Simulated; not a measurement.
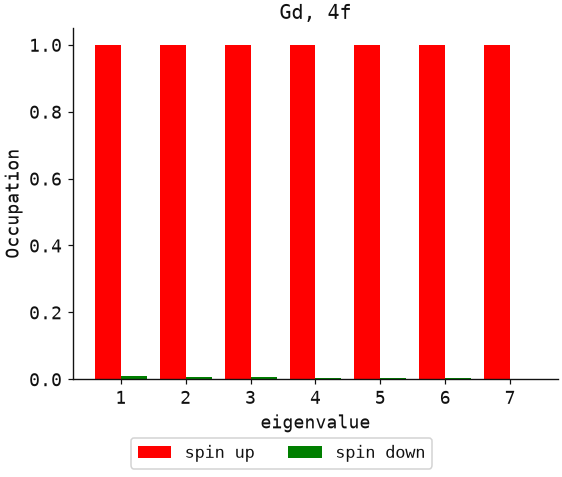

Write a caption with the findings.

Eigenvalues of the local occupation matrix of the f shell (Löwdin-orthogonalised atomic projectors). System: NaGdSe₂, space group R-3m, 4 atoms in the cell, NaFeO2 type. Method: DFT PBE+U, scalar-relativistic, plane waves, PAW, Ueff = 6 eV on Gd f, spin-polarised, 6×6×6 k mesh, 420 eV cutoff.

Counting eigenvalues over 0.6 as filled, Gd has 7 filled f states (f⁷), 7 up and 0 down; the eigenvalues sum to 7.0.

The structure was built from a prototype or by substitution, so it need not be a known phase. Spin-orbit coupling is left out, which matters for Gd. Open shells can settle in several states, and this one need not be the lowest.

The run behind this (4 atoms in its input, 2 SCF iterations) took 50 s of wall time on 2 threads of Arm Neoverse V2, with a peak memory of 1 GiB. The host was shared with other jobs. The program was a development build.
